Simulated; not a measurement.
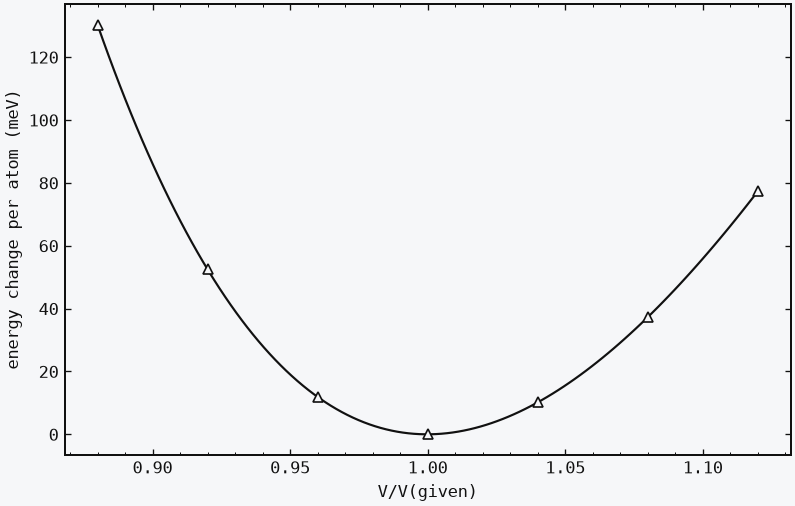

Plotted: energy change per atom against V/V(given).

How it was computed, with an electronic-structure code: plane-wave DFT, scalar-relativistic PAW made under PBE with cores redone for the functional, no dispersion; the given relaxed cell is scaled uniformly, energy at zero smearing counts from the unscaled cell, pressure at the given Fermi-Dirac smearing is positive in compression. Level: LDA, no spin polarisation.

Question: For which of these solids was it computed?
A. Hg, Im-3m (No. 229), 22.5 Å³/atom
B. Sr, P6_3/mmc (No. 194), 49.0 Å³/atom
C. Ag, P6_3/mmc (No. 194), 16.1 Å³/atom

Answer: C, Ag: energy change per atom from 0 meV to 130 meV, V0 16.06 Å³/atom, B0 137 GPa. The others give: Hg, energy change per atom from 0.00 meV to 73.93 meV, V0 22.52 Å³/atom, B0 48.9 GPa; Sr, energy change per atom from 0.00 meV to 31.43 meV, V0 48.76 Å³/atom, B0 13.1 GPa.

Cost: 21 timed runs behind this needed 0.81 to 4.2 s of wall time each (median 1.1 s), on 2 threads of Arm Neoverse V2 or Intel Xeon Platinum 8259CL (Skylake/Cascade Lake), where recorded. Some hosts were shared, and the program was a development build.
